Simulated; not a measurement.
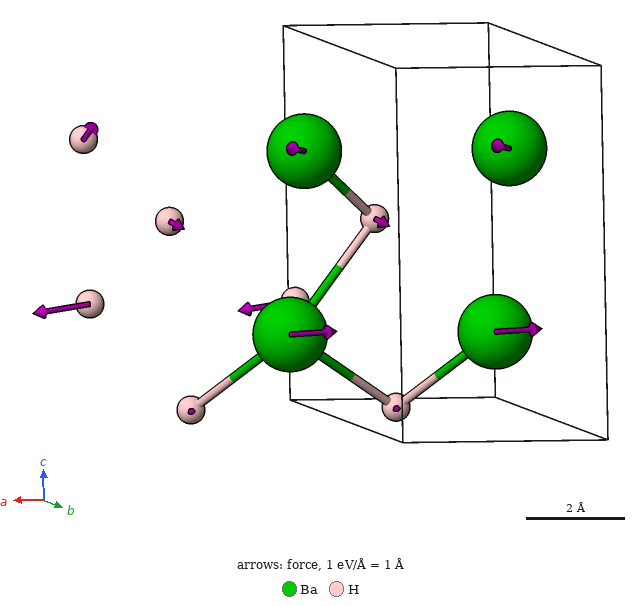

Starting geometry of crystalline BaH2 (a generated structure, set up in P1) (coarse preliminary run) with the computed forces as purple arrows. Style: ball-and-stick. Shown: the cell of the calculation, repeated 2 × 1 × 1 with one cell outlined, from a free direction.

Method: DFT PBE, scalar-relativistic, plane waves, PAW. (plane-wave cutoff 420 eV; k-point mesh 6 × 6 × 2; occupations gaussian; smearing width 0.1 eV; no spin polarisation; cell and atoms relaxed; force threshold 0.025 eV/Å; at most 60 steps)

Q: What follows when this structure is relaxed?

A: It isn't relaxed: the largest force vector, on an H atom, is 1.30 eV/Å. The final displacements follow the starting forces only in part (cosine between the two patterns 0.44). The energy falls by 77.2 meV per atom in 10 accepted moves (13 points after the start). The largest force component goes from 1.2 to 0.0076 eV/Å. The pressure goes from 0.60 to 0.07 GPa. The line search rejected the trial steps at points 9, 11 of the run, counted from 0. At 1 point the geometry stayed and the basis and grid were re-selected for the new cell (energy shift of 1.6 meV per atom at most each time). The largest moves relative to the cell, 0.45 Å, are those of Ba and H atoms. By element the largest moves are Ba 0.45 Å, H 0.44 Å. The volume changes by +6.1 %, with a 4.217 → 4.596 Å (+9.0 %), b 4.227 → 4.591 Å (+8.6 %), c 7.928 → 8.128 Å (+2.5 %), α 90.7° → 91.2°, β 89.0° → 88.8°, γ 120.0° → 130.8°. Some distances before and after: Ba–H 3.176 → 4.148 Å, Ba–H 3.374 → 2.840 Å, Ba–H 2.174 → 2.527 Å, Ba–H 3.166 → 2.833 Å. Bond angles that change, for instance: H–Ba–H 126.4° → 98.3°, Ba–H–Ba 126.4° → 98.3°, Ba–H–Ba 110.0° → 130.7°. The space group stays P1 (No. 1).

The PBE cell relaxation behind this (6 atoms in its input) took 2.2 min on one thread of Arm Neoverse V2, with a peak memory of 0.38 GiB. Launch command: `dft run input.yaml --threads 1 --pin off --max-ram 2048MiB --backend cpu --events-out ev --progress --plain --runs-dir out`. The host was shared, and the program was a development build.
